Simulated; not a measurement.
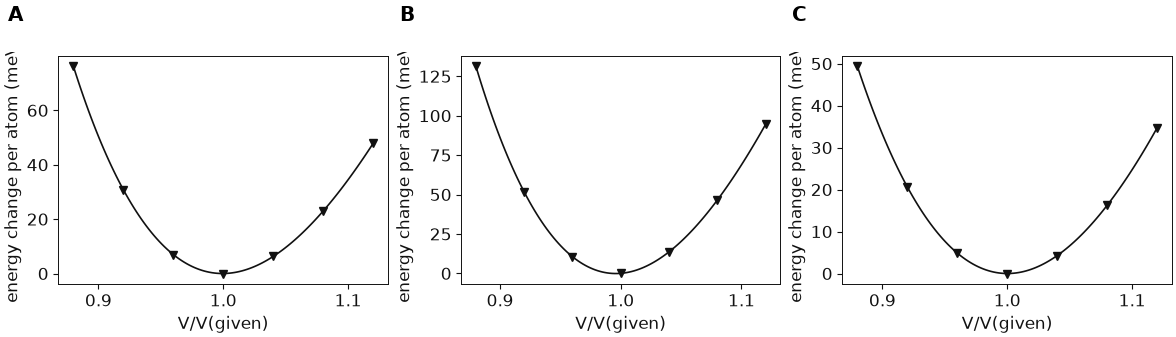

Each panel shows the energy change per atom against V/V(given) for one of these solids: Be, P6/mmm (No. 191), 8.3 Å³/atom; Co, P6/mmm (No. 191), 10.8 Å³/atom; Cu, Pm-3m (No. 221), 14.3 Å³/atom.

How it was computed, with an electronic-structure code: plane-wave DFT, scalar-relativistic PAW made under PBE with cores redone for the functional, no dispersion; the given relaxed cell is scaled uniformly, energy at zero smearing counts from the unscaled cell, pressure at the given Fermi-Dirac smearing is positive in compression. Level: revPBE, no spin polarisation.

Q: Which panel belongs to which solid?

A: A is Cu (energy change per atom from 0.00 meV to 76.15 meV, V0 14.34 Å³/atom, B0 92.3 GPa); B is Co (energy change per atom from 0 meV to 131 meV, V0 10.72 Å³/atom, B0 228 GPa); C is Be (energy change per atom from 0.00 meV to 49.34 meV, V0 8.257 Å³/atom, B0 111 GPa).

For Co, limits of the calculation: held non-magnetic: a magnetic state may lie lower.

Cost: 21 timed runs behind this (revPBE equation of state) needed 0.53 to 2.7 s of wall time each (median 1.3 s), on 2 threads of Intel Xeon 6975P-C (Granite Rapids), where recorded. Some hosts were shared with other jobs. The program was a development build.
